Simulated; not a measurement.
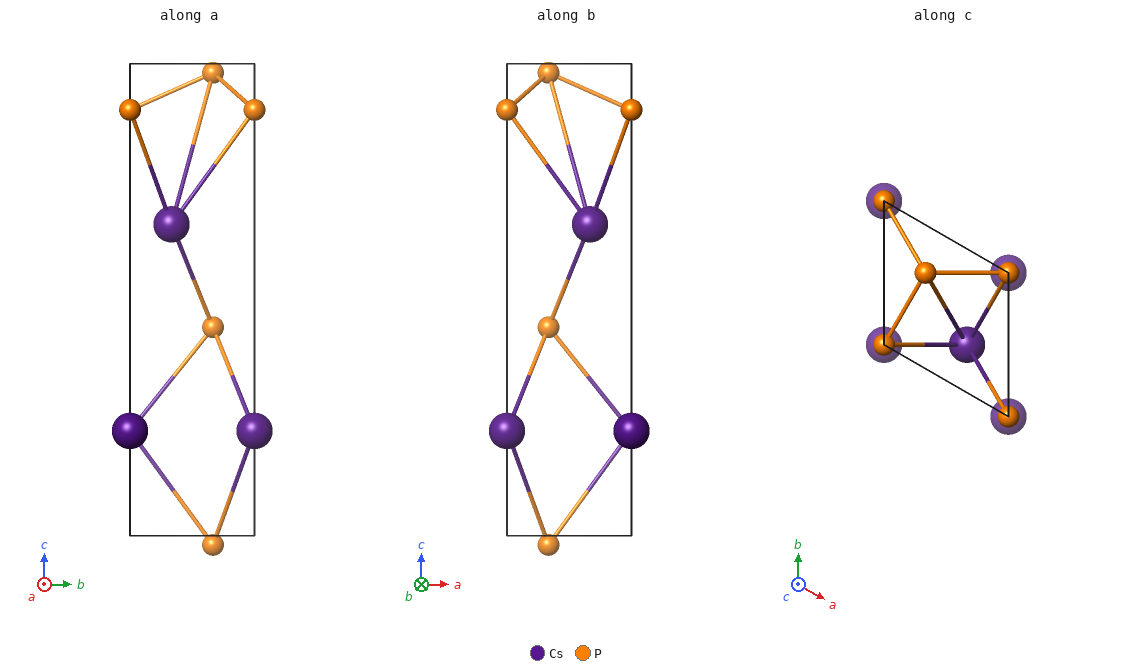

Structure drawing (ball-and-stick), viewed along the a axis, along the b axis and along the c axis. One conventional unit cell is framed, with atoms on its boundary repeated.

Lattice parameters: a = 3.697 Å, b = 3.697 Å, c = 12.142 Å, α = 90.00°, β = 90.00°, γ = 120.00°.

Transcribe the picture into a table of Wyckoff sites, with free fractional coordinates to two decimals.

Space group P3m1 (No. 156).
| atom | site | x | y | z |
| --- | --- | --- | --- | --- |
| Cs | 1a | 0.00 | 0.00 | 0.22 |
| Cs | 1c | 0.6667 | 0.3333 | 0.66 |
| P | 1a | 0.00 | 0.00 | 0.90 |
| P | 1b | 0.3333 | 0.6667 | 0.44 |
| P | 1b | 0.3333 | 0.6667 | 0.98 |

The initial geometry was a structure type filled with these elements by a generator (whether the compound takes this form wasn't checked). The geometry was optimised with DFT PBE+D3(BJ), scalar-relativistic, plane waves, PAW.

The PBE+D3(BJ) cell relaxation behind this (5 atoms in its input) took 2.1 min of wall time on one thread of Intel Xeon at 2.5 GHz (Skylake/Cascade Lake), with a peak memory of 0.52 GiB. The host was shared with other jobs. The program was a development build.
